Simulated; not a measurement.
```
Li Sb O
1.0
     9.78840    0.00000    0.00000
     0.00000    4.01038    0.00000
    -1.90202    0.00000    5.51139
Li Sb O
10 2 10
Direct
  0.31012 0.00000 0.14056
  0.81012 0.50000 0.14056
  0.18988 0.50000 0.85944
  0.68988 0.00000 0.85944
  0.00000 0.00000 0.50000
  0.50000 0.50000 0.50000
  0.28590 0.00000 0.65521
  0.78590 0.50000 0.65521
  0.21410 0.50000 0.34479
  0.71410 0.00000 0.34479
  0.00000 0.00000 0.00000
  0.50000 0.50000 0.00000
  0.14400 0.00000 0.82623
  0.64400 0.50000 0.82623
  0.35600 0.50000 0.17377
  0.85600 0.00000 0.17377
  0.15699 0.00000 0.31757
  0.65699 0.50000 0.31757
  0.34301 0.50000 0.68243
  0.84301 0.00000 0.68243
  0.00000 0.50000 0.00000
  0.50000 0.00000 0.00000
```

Space group C2/m; computed pressure about −2 GPa in this cell.

Computed with DFT, r2SCAN, plane-wave PAW, default files, scalar-relativistic.

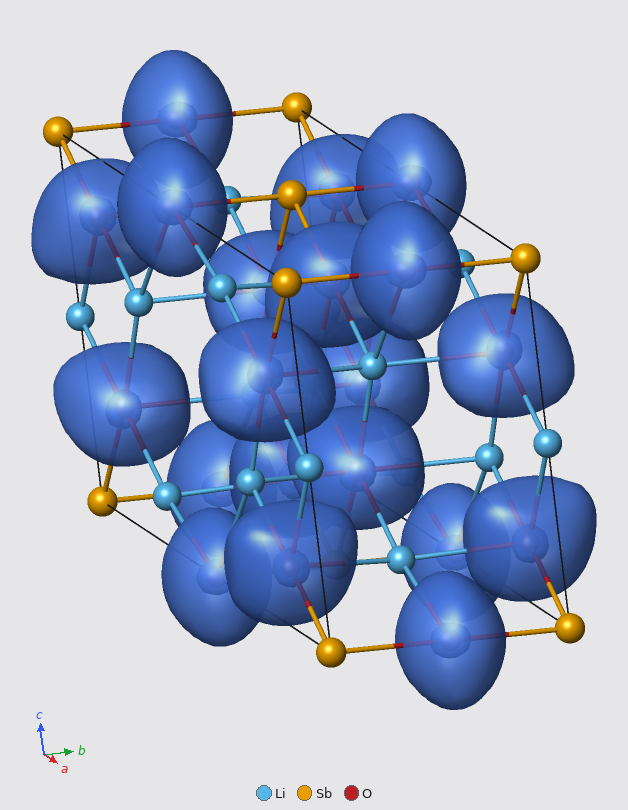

Li5SbO5. Isosurface of the electron localisation function at 0.6 (blue), seen slightly off an axis. Core shells and regions of very low density are left out. Sticks mark near contacts.

Core electrons are frozen (PAW), and the valence fields are smoothed inside the atomic spheres.

What do the ELF domains correspond to?

Answer. At this value the surface marks out ten regions wrapped around O (the valence shell of each), counted in one cell of 22 atoms. Any copies at cell faces, edges or corners count once. Profiles from the grid: Li–O (1.96 Å): the ELF peaks at about 0.80 in the valence shell of O, 0.6 Å from its nucleus, and falls to about 0 next to Li: a closed-shell, largely ionic contact. Sb–O (1.98 Å): the ELF peaks at about 0.80 in the valence shell of O, 0.6 Å from its nucleus, and is about 0.35 at the midpoint.

The run behind this (11 atoms in its input) took 19 s (wall time) on one thread of Intel Xeon 6975P-C (Granite Rapids). Command: `dft run input.yaml --threads 1 --pin off --max-ram 3072MiB --backend cpu --events-out ev --progress --plain --runs-dir out`. The host was shared with other jobs. The program was a development build.
